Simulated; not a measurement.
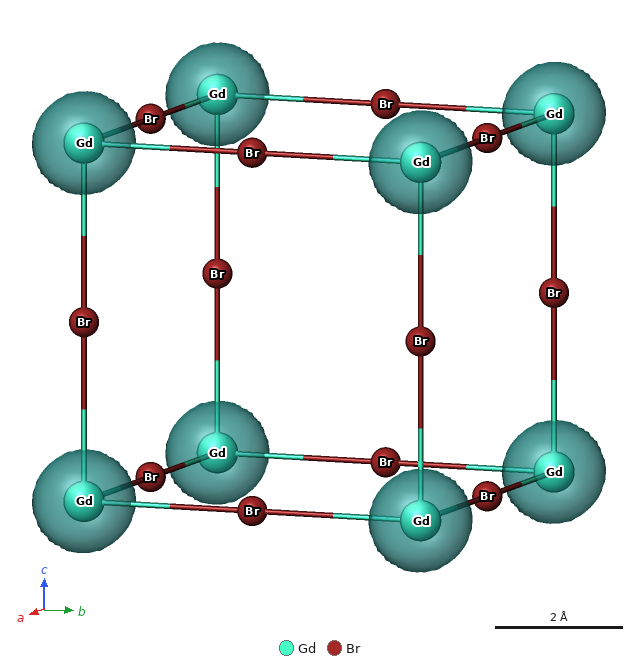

Figure. GdBr3. Isosurface of the magnetisation density (up minus down) at +0.4 e/Å³ (teal), seen slightly off an axis. Sticks mark near contacts.

Space group Pm-3m; started from the ReO3 prototype, which need not be the ambient phase; changed on purpose from its base cell (volume × 1.040); Hubbard U of 6 eV on Gd f only; spin-polarised.

These are results of DFT PBE+U, scalar-relativistic, plane waves, PAW, not measurements.

Core electrons are frozen (PAW), and the valence fields are smoothed inside the atomic spheres.

Question: Where is the spin, and how is it ordered?

Answer: The largest spin moments sit on Gd: +7.0 μB in one cell of 4 atoms: parallel main moments, as the calculation's own cell holds one site of this kind. The cell of the calculation (4 atoms) carries 7.0 μB of net spin moment.

Time and hardware: the PBE+U single point behind this (4 atoms in its input) took 9.3 s (wall time) on 2 threads of Arm Neoverse V2, with a peak memory of 0.5 GiB. The host was shared, so the time is rough. The program was a development build.
